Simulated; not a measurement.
**Run report: MgTe, single-point calculation**

- system: MgTe (F-43m, 2 atoms in the cell)
- method: DFT, PBEsol, plane waves, PAW, no spin polarisation

The structure was built on a prototype by a generator. The geometry comes from this level: r2SCAN. Figures and captions count atoms from 1; the log counts them from 0 in places.

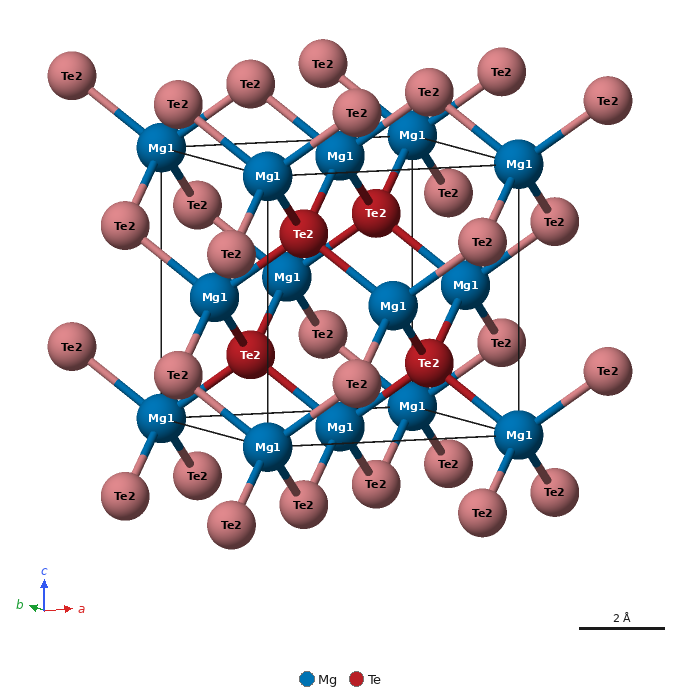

Fig. 1: The structure (ball-and-stick view of the cell 4 times as large as that of the calculation, set on its symmetry axes, seen slightly off an axis; neighbours outside the cell are drawn fainter; atoms are numbered from 1 in the order of the input). An atom can appear more than once, as a periodic image.

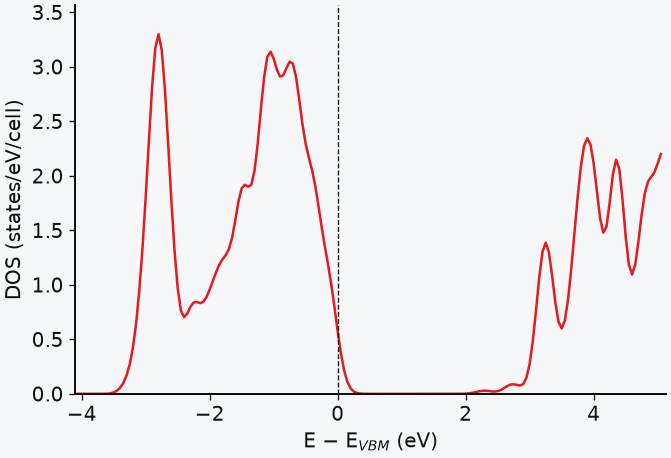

Fig. 2: Density of states (the curve is built from the levels of the k mesh with Gaussians 0.3 eV wide, which also blur the band edges), with energies from the valence-band top. There is a gap of 2.29 eV on the k-point mesh. Small ripples come from the finite k-point mesh.

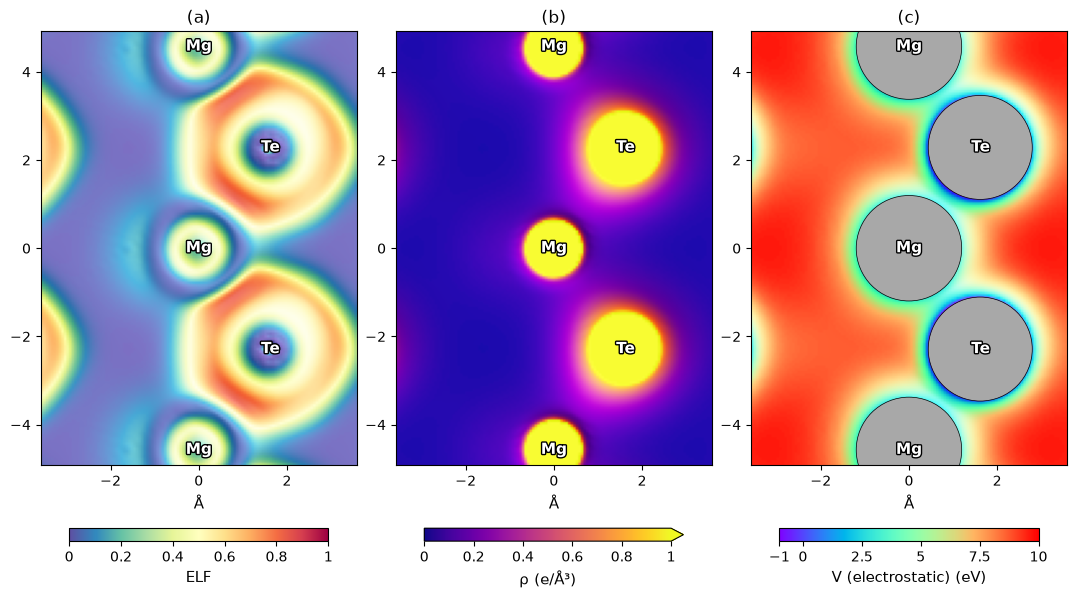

Fig. 3: (a) electron localisation function; (b) valence charge density (pseudo); (c) electrostatic potential energy of an electron on the (101) plane of the conventional cell. Grey discs, where drawn, cover atomic cores. Mg–Te (2.80 Å): ρ at the midpoint is about 0.31 e/Å³; the ELF is about 0.85 at the midpoint. Away from the nuclei the density in this plane falls to 0.007 e/Å³ at its lowest. Outside the cores the potential energy rises away from the atoms and is highest about 2.8 Å from the nearest atoms; outside the discs it spans about 10 eV, and its zero is arbitrary. In a PAW calculation such maps are meaningful between the atoms, not at the nuclei.

The input that produced these results follows, with the program's output.

### Input file
```yaml
crystal:
  lattice:
    - [0.0, 3.2331115436, 3.2331115436]
    - [3.2331115436, 0.0, 3.2331115436]
    - [3.2331115436, 3.2331115436, 0.0]
  atoms:
    - { symbol: Mg, position: [0.0, 0.0, 0.0] }
    - { symbol: Te, position: [0.25, 0.25, 0.25] }
kpoints:
  mp_grid: { grid: [6, 6, 6] }
hamiltonian:
  xc: pbesol
scf:
  occupations: { method: fixed }
  n_extra_bands: 4
output:
  forces: true
  stress: true
  eigenvalues: true
  write_density: true
  write_potential: true
  elf: true
  volumetric_format: npy
```

Launch command:
```bash
dft run input.yaml --threads 4 --pin off --max-ram 3686MiB --backend cpu --events-out ev --progress --plain --runs-dir out
```

### Log
```
scf.n_extra_bands = 4 over 13 filled bands (N_el = 26.0): the run solves 17 bands
Engine: dft, aarch64-unknown-linux-gnu
Pseudopotentials: kind: paw
Pseudopotential: Mg, paw, valence charge 10, recommended cutoff 420 eV (normal), Mg.paw
Pseudopotential: Te, paw, valence charge 16, recommended cutoff 420 eV (normal), Te.paw
Functional definition: PBEsol
  exchange = pbesol_x
  correlation = pbesol_c
Crystal: 2 atoms, lattice volume = 67.591 Å³
Basis set: ecut = 420 eV, 1363 PW (Γ), exchange–correlation on 64×64×64 points (8 copies of the dense FFT grid, shifted against one another)
Bands: 17, of which v1, the nominal top of the filled ones, is band 13 counted from 1 (12 counted from 0)
Symmetry: 24 space group operations
Space group: F-43m (ITA 216), of the structure as read, at distance tolerance 4.1e-5 Å
k-points: 16 of 216 (time reversal used)
Non-local potential: Mg, projectors of the file, l = 0: 3, l = 1: 2, l = 2: 1
Non-local potential: Te, projectors of the file, l = 0: 2, l = 1: 2, l = 2: 2, l = 3: 2
PAW form: soft (Blöchl's): semilocal exchange-correlation on the pseudo side does not see the compensation charge
PAW frozen core: Mg, regenerated for the run's functional, and the local potential with it (the file was generated under x = pbe(κ = 0.804, μ = 0.2195149727645171), c = pbe(β = 0.06672455060314922))
PAW frozen core: Te, regenerated for the run's functional, and the local potential with it (the file was generated under x = pbe(κ = 0.804, μ = 0.2195149727645171), c = pbe(β = 0.06672455060314922))
PAW one-centre angular grid: Mg, 110 points (default); XC on 64 Gauss nodes
PAW one-centre angular grid: Te, 590 points (default); XC on 64 Gauss nodes
Initial density: superposition of atomic densities (neutral atoms: chi_scale 0, normalization atom), corrected by the library's trained network
Initial wavefunctions: pseudopotential atomic-orbital guess
Functional: x = pbesol(κ = 0.804, μ = 0.12345679012345678), c = pbesol(β = 0.046)
SCF iter   1: F=—  HF=-8815.213356 eV  |F-HF|=—  |Δ(HF+E_count)|=         —  Δρ=2.04e-3  dr2=3.65e-3  ethr=1.77e-3  ⟨swp⟩=5.0  Hψ=1230  notcnv=0  defer=28
preconditioner: auto → none  [insulator: Δε(μ)=2.288 eV  Ē_g=9.081 eV  n_scr=14 (ndim 8)  ℏωp=12.8 eV  f_vac=0.116  ε∞_Penn≈3.0]
SCF iter   2: F=—  HF=-8815.210861 eV  |F-HF|=—  |Δ(HF+E_count)|=   2.50e-3  Δρ=9.08e-4  dr2=4.02e-4  ethr=1.40e-5  ⟨swp⟩=2.0  Hψ=573  notcnv=0  defer=28
SCF iter   3: F=—  HF=-8815.210882 eV  |F-HF|=—  |Δ(HF+E_count)|=   2.14e-5  Δρ=2.18e-4  dr2=2.24e-5  ethr=1.55e-6  ⟨swp⟩=2.0  Hψ=516  notcnv=0  defer=28
SCF iter   4: F=—  HF=-8815.210884 eV  |F-HF|=—  |Δ(HF+E_count)|=   1.32e-6  Δρ=6.71e-5  dr2=2.00e-6  ethr=8.62e-8  ⟨swp⟩=2.3  Hψ=452  notcnv=0  defer=26
iter 5 did not close the SCF: its close was put off for the readings that it lacked (scf_convergence_deferred on its scf_iter line)
SCF iter   5: F=-8815.210885 eV  HF=-8815.210885 eV  |F-HF|=1.97e-9  |Δ(HF+E_count)|=   1.31e-6  Δρ=4.46e-6  dr2=7.08e-9  ethr=7.70e-9  ⟨swp⟩=2.0  Hψ=328  notcnv=0  defer=26
SCF iter   6: F=-8815.210885 eV  HF=-8815.210885 eV  |F-HF|=5.77e-10  |Δ(HF+E_count)|=   3.99e-9  Δρ=9.76e-7  dr2=4.36e-10  ethr=2.72e-11  ⟨swp⟩=8.9  Hψ=1996  notcnv=0
SCF 1 converged in 6 iterations: F = -8815.210885 eV  dr2 = 4.36e-10
  greatest PAW one-centre occupation: 1.000 electrons in one spin orbital (limit 2), on the Mg atom at site 0 (counted from 0), in its partial waves of l = 0
SCF converged after 6 iterations
Free energy (F): -8815.210885 eV
Harris-Foulkes:  -8815.210885 eV  (|F-HF|=5.77e-10)
Internal energy: -8815.210885 eV  (E = F + TS)
E sigma→0 (E₀):  -8815.210885 eV
Fermi energy:    4.192730 eV
--- Per-component energies (eV) ---
  E_band       = -668.976806
  E_kinetic    = 256.631060
  E_local      = -3314.055759  (includes V_loc(G=0)·N_el)
  E_nonlocal   = -211.037511
  E_hartree    = 1574.773882
  E_xc         = -151.877039
  E_vxc        = -141.194580  (∫ρ·V_xc dr)
  E_paw        = -4866.958864  (= ΣΔE_a)
  E_vpaw       = -408.866475  (= ΣTr[D̂ρ^β])
  E_aug_tail   = -0.000171  (compensation charges beyond the density's cutoff)
  E_ewald      = -2103.120159
  E_core_change = 0.433677  (= ΣΔE_core)
  E_smearing   = -0.000000  (= −TS)
  E_closure    = 0.000000  (closes the sum)
  Σ components = -8815.210885   (vs F -8815.210885, Δ=0.00e0)
--- Forces (eV/Å), atoms counted from 1 ---
  atom   1  Mg     0.00000000    -0.00000000     0.00000000
  atom   2  Te     0.00000000    -0.00000000     0.00000000
  max |Σ_I F_I| component: 1.49e-16 eV/Å
--- Stress (GPa, compression-positive) ---
       -0.443023      -0.000000      -0.000000
       -0.000000      -0.443023       0.000000
        0.000000       0.000000      -0.443023
  P = ⅓ Tr σ = -0.4430 GPa (-4.430 kbar)
--- Band table (eV; the first three rows and the last of 16) ---
  k-point 0: bands = ["-70.5260", "-37.4675", "-37.4675", "-37.4675", "-30.8407", "-30.8407", "-30.8407", "-30.8325", "-30.8325", "-6.0243", "4.1927", "4.1927", "4.1927", "6.4851", "9.6274", "9.6274", "9.6274"]
  k-point 1: bands = ["-70.5260", "-37.4675", "-37.4675", "-37.4675", "-30.8408", "-30.8406", "-30.8406", "-30.8325", "-30.8325", "-5.8954", "2.9907", "4.0744", "4.0744", "7.3917", "9.6391", "9.8832", "9.8832"]
  k-point 2: bands = ["-70.5260", "-37.4676", "-37.4675", "-37.4675", "-30.8409", "-30.8405", "-30.8405", "-30.8325", "-30.8325", "-5.6054", "1.5473", "3.8675", "3.8675", "7.4785", "9.8511", "9.8511", "10.9462"]
  k-point 15: bands = ["-70.5260", "-37.4676", "-37.4676", "-37.4675", "-30.8412", "-30.8404", "-30.8401", "-30.8326", "-30.8322", "-5.2356", "1.3802", "2.5073", "2.7963", "8.0035", "8.8806", "11.2164", "11.6328"]
```

### File rho_z.tsv
```
# z_ang	rho[e/angstrom^3]
# format = dft-planar-average/11
# lattice	0.000000000	3.233111544	3.233111544
# lattice	3.233111544	0.000000000	3.233111544
# lattice	3.233111544	3.233111544	0.000000000
# sites	2
# site	12	0.000000000	0.000000000	0.000000000
# site	52	1.616555772	1.616555772	1.616555772
0.000000	8.472277e-1
0.142885	8.094456e-1
0.285769	6.846814e-1
0.428654	5.721838e-1
0.571539	5.487215e-1
0.714423	6.210924e-1
0.857308	7.380596e-1
1.000193	8.350125e-1
1.143078	8.676911e-1
1.285962	8.210698e-1
1.428847	7.063284e-1
1.571732	5.538880e-1
1.714616	4.012093e-1
1.857501	2.784481e-1
2.000386	1.978568e-1
2.143270	1.518293e-1
2.286155	1.235165e-1
2.429040	1.018103e-1
2.571924	8.434402e-2
2.714809	7.083672e-2
2.857694	6.057660e-2
3.000579	5.322446e-2
3.143463	4.842258e-2
3.286348	4.606956e-2
3.429233	4.662164e-2
3.572117	5.104135e-2
3.715002	6.328721e-2
3.857887	9.776666e-2
4.000771	1.828090e-1
4.143656	3.408680e-1
4.286541	5.532671e-1
4.429426	7.500338e-1
```

### File v_z.tsv
```
# z_ang	v_es[eV]	v_tot[eV]
# format = dft-planar-average/11
# xc	pbesol
# density_cutoff_ev	1680
# datasets	Mg=:simpson_from_first_knot:soft:shift=-930636	Te=:simpson_from_first_knot:soft:shift=-1325009
# lattice	0.000000000	3.233111544	3.233111544
# lattice	3.233111544	0.000000000	3.233111544
# lattice	3.233111544	3.233111544	0.000000000
# sites	2
# site	12	0.000000000	0.000000000	0.000000000
# site	52	1.616555772	1.616555772	1.616555772
0.000000	-9.762265e-1	-9.940357e0
0.142885	-1.537055e0	-1.085344e1
0.285769	-1.417545e0	-1.102456e1
0.428654	-5.858500e-1	-1.043020e1
0.571539	7.818002e-1	-9.226525e0
0.714423	2.386289e0	-7.698211e0
0.857308	3.904049e0	-6.178719e0
1.000193	5.073823e0	-4.952178e0
1.143078	5.745884e0	-4.185674e0
1.285962	5.899017e0	-3.889999e0
1.428847	5.639214e0	-3.928938e0
1.571732	5.191401e0	-4.059350e0
1.714616	4.822981e0	-4.031736e0
1.857501	4.747171e0	-3.666323e0
2.000386	5.072738e0	-2.888043e0
2.143270	5.776824e0	-1.755082e0
2.286155	6.682882e0	-4.514271e-1
2.429040	7.507967e0	7.370807e-1
2.571924	8.039971e0	1.582781e0
2.714809	8.300006e0	2.111361e0
2.857694	8.380399e0	2.404061e0
3.000579	8.310004e0	2.475275e0
3.143463	8.108666e0	2.351287e0
3.286348	7.785499e0	2.020647e0
3.429233	7.354889e0	1.514564e0
3.572117	6.809848e0	8.557496e-1
3.715002	6.094461e0	-9.012338e-2
3.857887	5.138378e0	-1.439569e0
4.000771	3.940393e0	-3.121655e0
4.143656	2.597239e0	-4.978891e0
4.286541	1.266515e0	-6.815563e0
4.429426	4.101866e-2	-8.506985e0
```

### Summary

| quantity | value |
| --- | --- |
| outcome | converged |
| space group (tolerance 0.01 Å) | F-43m (216) |
| electrons treated | 26 |
| free energy | −8815.2109 eV |
| Fermi energy | 4.193 eV |
| gap on the k-point mesh | 2.29 eV |
| pressure | −0.44 GPa |
| largest force (length of the vector) | under 0.001 eV/Å |
| hardware | 4 threads of Arm Neoverse N1, 112 GiB of memory available, shared host |
| wall time | 1.5 s (CPU time 4.4 s) |
| peak memory | 0.33 GiB |

### Remarks

Spin-orbit coupling is left out, which matters for Te.
